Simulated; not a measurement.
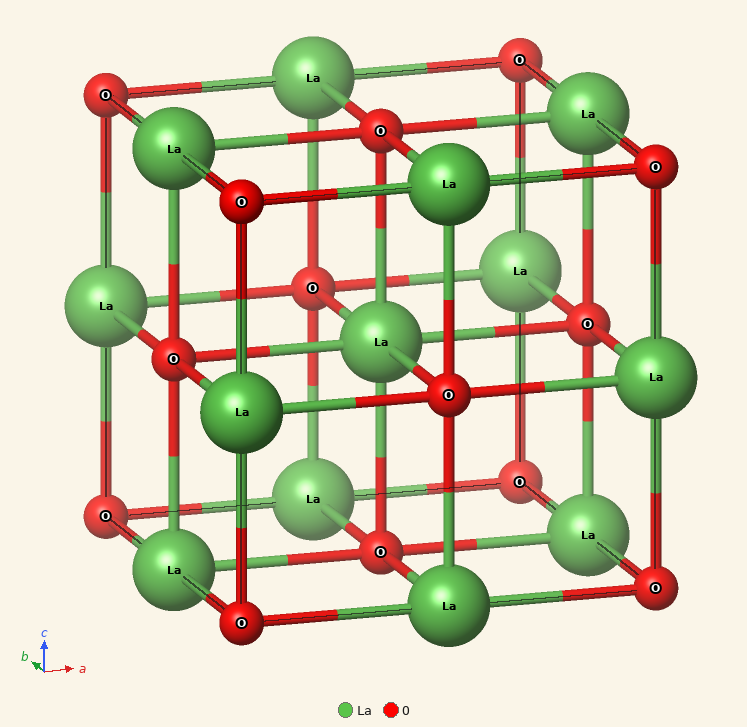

Crystal structure, ball-and-stick style, seen slightly off an axis. One conventional unit cell is framed, with atoms on its boundary repeated. Cell: a = 5.16 Å, b = 5.16 Å, c = 5.16 Å, α = 90.00°, β = 90.00°, γ = 90.00°.

The initial geometry was a structure type filled with these elements by a generator (whether the compound takes this form wasn't checked). Earlier steps of the study, as a rule a relaxation of our own, may have changed the cell and positions, so they can lie some per cent off the listed ones. It was run through an electronic-structure code as a DFT input.

**State composition, symmetry and coordination.**

This is LaO. It belongs to space group Fm-3m (No. 225) and has a face-centred cubic lattice. The arrangement is known as rock salt (NaCl type). Cell content 4 La, 4 O; Z = 4. La is coordinated by six O in an octahedral arrangement at about 2.6 Å. The O atoms are each bonded to six La in an octahedral arrangement at about 2.6 Å. The bonds build a three-dimensional framework.

Calculation details: unnamed code, DFT PBE, scalar-relativistic, plane waves, PAW; a basis cut at 420 eV, k-points about 0.12 Å⁻¹ apart, Gaussian smearing of 0.1 eV, no spin polarisation.

**Is it conducting or gapped at this level?**

A metal: bands cross the Fermi level.

**What net charge does each kind of atom have (Bader)?**

La +1.44 e; O -1.44 e.

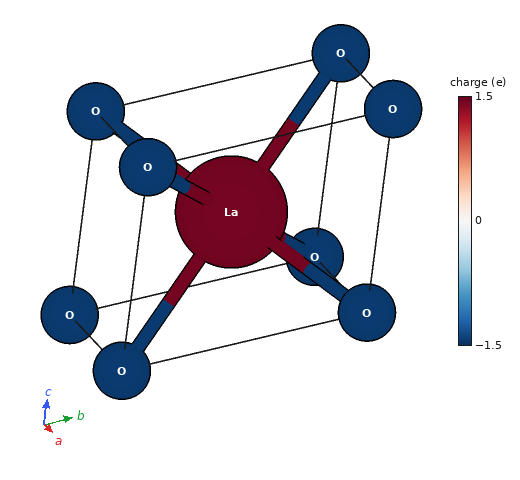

The atoms coloured by those charges. The run's cell of 2 atoms is drawn, so axes and origin can differ from the first picture.

**Are forces and stress small enough to call this relaxed?**

Yes. All forces vanish to within 0.01 eV/Å. The pressure is 0.0 GPa, close to zero.

Time and hardware: the PBE single point behind this (2 atoms in its input) took 35 s of wall time on one thread of Intel Xeon at 2.5 GHz (Skylake/Cascade Lake), with a peak memory of 0.41 GiB. Command: `dft run input.yaml --threads 1 --pin off --max-ram 2560MiB --backend cpu --events-out ev --progress --plain --runs-dir out`. The host was shared, and the program was a development build.
